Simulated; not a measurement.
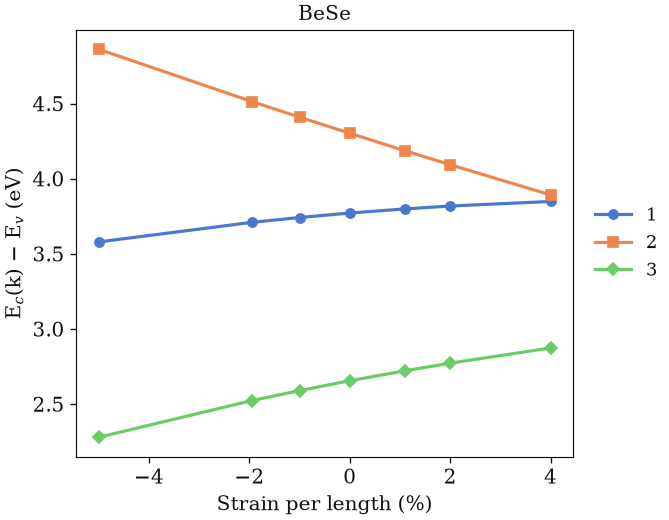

Lowest conduction level at each named k point, counted from the valence-band top at Γ. The names follow the standardised cell of this lattice; in reduced coordinates of the cell that was run, X is (−0.5, −0.5, 0), U is (−0.375, −0.375, 0.25) and L is (0, 0, 0.5). The curves are numbered.

System: zincblende BeSe, space group F-43m, 2 atoms in the primitive cell, relaxed with r2SCAN; unstrained, cubic a = 5.162 Å. All lengths are scaled by the strain listed; symmetry fixes the atoms. Points keep the names and reduced coordinates of the unstrained primitive cell. Computed with an electronic-structure code: PBE, built-in PAW set, no spin polarisation, no spin-orbit coupling, 8×8×8 k mesh, 420 eV cutoff.

Q: Which curve belongs to which k point: L, U and X?

A: 1 is U; 2 is L; 3 is X. X rises by 0.59 eV, U rises by 0.27 eV and L falls by 0.97 eV.

Q: Which of these conduction levels is lowest, and does that change?

A: The lowest is the one at X, over the whole range, so among these points the gap stays indirect.

Spin-orbit coupling is left out, which matters for Se. LDA, GGA and most meta-GGA functionals understate gaps. Γ is left out: the lowest level there has a kink along the series, as when two levels cross.

Time and hardware: 7 timed runs behind this (PBE single point; inputs of 2 atoms) needed 0.36 to 3.2 s of wall time each (median 0.81 s), on 2 to 4 threads of Arm Neoverse V1 (where recorded). Some hosts were shared, so the times are rough. The program was a development build.
